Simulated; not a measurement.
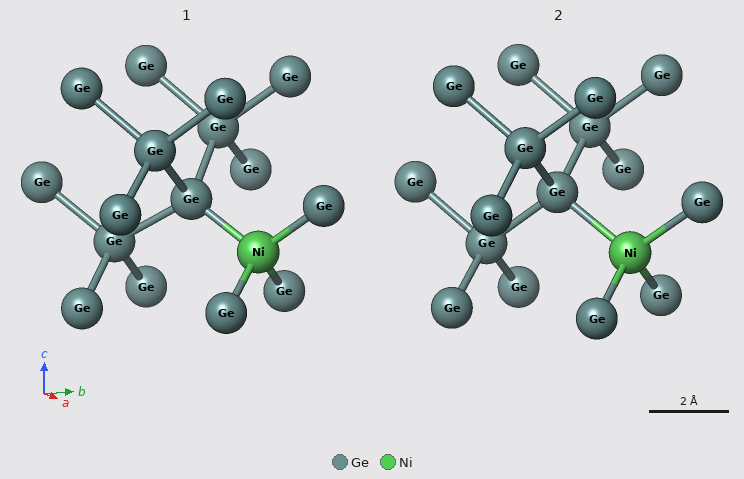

Two geometries of a defect cell of composition Ge63Ni (cell charge −1), drawn at one scale. One is the start of a relaxation, the other its converged end. The picture is a ball-and-stick view of the atoms within 4.2 Å of the atom that moves most (axes of the cell of the calculation (origin shifted)), seen slightly off an axis.

Computed with DFT, PBEsol, PAW, plane waves. (plane-wave cutoff 420 eV; k-point mesh 1 × 1 × 1; mesh shifted by (0.25, 0.25, 0.25); collinear spin; atoms relaxed in a fixed cell; force threshold 0.03 eV/Å; at most 80 steps)

Which of the two is the end point?

Structure 1 is the relaxed one. Over 3 geometry steps the energy falls by 1.189 eV per cell of the calculation. Largest force component: 1.3 eV/Å at the start, 0.017 eV/Å at the end. The atom that moves furthest is a Ge atom (0.23 Å roughly along [1 2 −2]). Largest moves by element: Ge 0.23 Å, Ni 0.05 Å. The lattice vectors keep their values. Among the contacts that change: Ge–Ni 2.466 → 2.238 Å, Ge–Ni 2.481 → 2.255 Å, Ge–Ni 2.416 → 2.262 Å, Ge–Ge 2.436 → 2.487 Å. Among the angles between lasting bonds that change: Ge–Ge–Ni 108.8° → 117.0°, Ge–Ge–Ge 107.7° → 115.6°, Ge–Ge–Ge 110.8° → 104.4°.

Limits of the set-up: the cell is charged, on a uniform background, and energies carry no finite-size correction.

Cost: the PBEsol relaxation behind this (64 atoms in its input) needed 10 s of wall time on one NVIDIA GB200 GPU, with 8 threads of Arm Neoverse V2. Command: `dft run in.yaml --threads 8 --pin off --max-ram 118750MiB --runs-dir r --events-out ev --progress --plain --backend cuda --devices 0, --max-vram 170GiB`. The host was shared, so the time is rough. The program was a development build.
